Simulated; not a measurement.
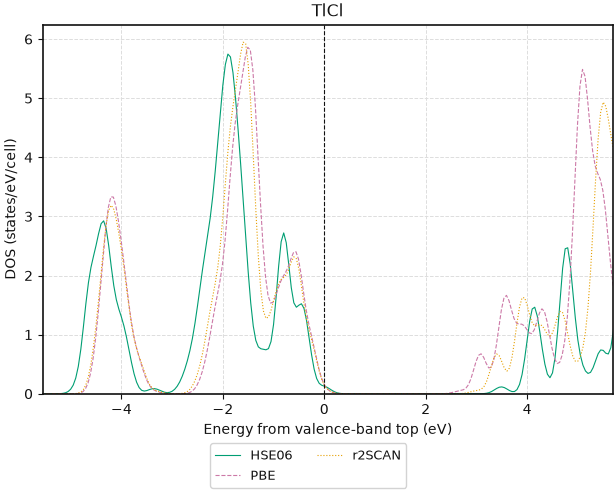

Total densities of states of TlCl, space group Fm-3m (No. 225), 2 atoms in the cell, rocksalt type, hydrostatic strain +3.0%, by three methods on the same cell. The curves are built from the levels of the k mesh with Gaussians 0.3 eV wide, which also blur the band edges. Each is counted from its own valence-band top.

How do the methods compare?

HSE06 gives a gap of 3.49 eV, PBE gives a gap of 2.68 eV and r2SCAN gives a gap of 3.01 eV. In the window shown, the tallest filled peak lies at −1.9 eV in HSE06, −1.5 eV in PBE and −1.6 eV in r2SCAN.

Settings. HSE06: DFT, HSE06, plane waves, PAW, no spin polarisation, 6×6×6 k mesh, 420 eV cutoff. PBE: DFT, PBE, plane waves, PAW, no spin polarisation, 8×8×8 k mesh, 420 eV cutoff, Fermi-Dirac smearing of 0.02 eV. r2SCAN: DFT, r2SCAN, plane waves, PAW, no spin polarisation, 8×8×8 k mesh, 500 eV cutoff.

Spin-orbit coupling is left out, which matters for Tl.

Wall-clock times with 2 atoms in the input: PBE single point, 0.78 s; r2SCAN single point, 1.8 s; HSE06 single point, 36 s. They ran on 4 threads (processor not recorded). This isn't a like-for-like benchmark. The program was a development build.
